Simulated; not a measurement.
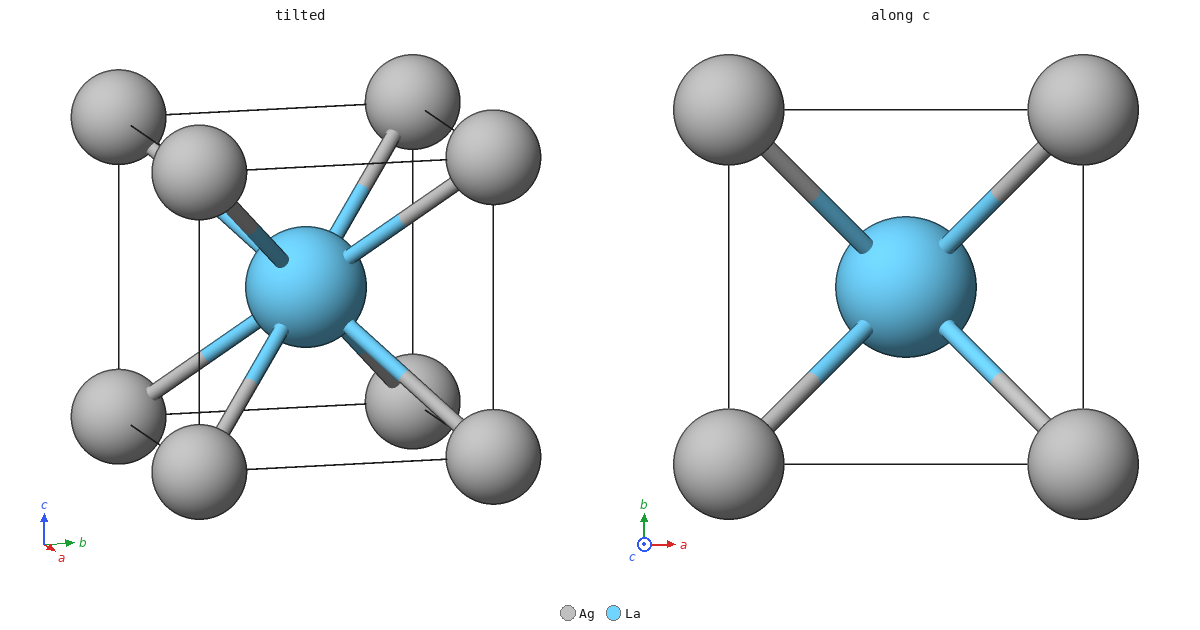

We look at a ball-and-stick model of the crystal slightly off an axis and along the c axis. The parallelepiped is the conventional unit cell. Cell: a = 3.79 Å, b = 3.79 Å, c = 3.79 Å, α = 90.00°, β = 90.00°, γ = 90.00°.

The geometry is that of a generated cell, made by putting these elements into a known structure type (the compound may or may not exist in this form), without relaxation. It was run through an electronic-structure code as a DFT input.

Give a description of the structure.

The formula is LaAg. The atoms follow space group Pm-3m (No. 221); the Bravais lattice is primitive cubic. The structure type is caesium chloride (CsCl, B2) type. In the cell are 1 La, 1 Ag, which makes 1 formula unit. Ag bonds to eight La in a cubic arrangement at about 3.3 Å. About every La there are eight Ag in a cubic arrangement at about 3.3 Å. The bonds build a three-dimensional framework.

Results below were computed with DFT, PAW plane waves, PBE, spin-orbit; the settings were plane-wave cutoff 420 eV, a 9×9×9 k-point grid, Fermi-Dirac smearing of 0.1 eV, no moments seeded, so the run stays non-magnetic, spinor wavefunctions.

Is the electronic structure metallic or gapped?

A metal: bands cross the Fermi level.

State the Bader charges by element.

La +1.20 e; Ag -1.20 e.

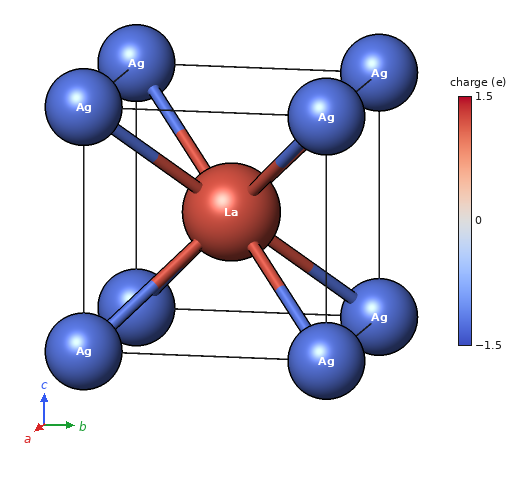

The atoms coloured by those charges. The run's cell of 2 atoms is drawn.

Does the calculation find this structure at rest?

No. All forces vanish to within 0.01 eV/Å. The pressure is 1.7 GPa, so the cell would expand.

The run behind this (2 atoms in its input) took 24 s of wall time on 2 threads (processor not recorded). The program was a development build.
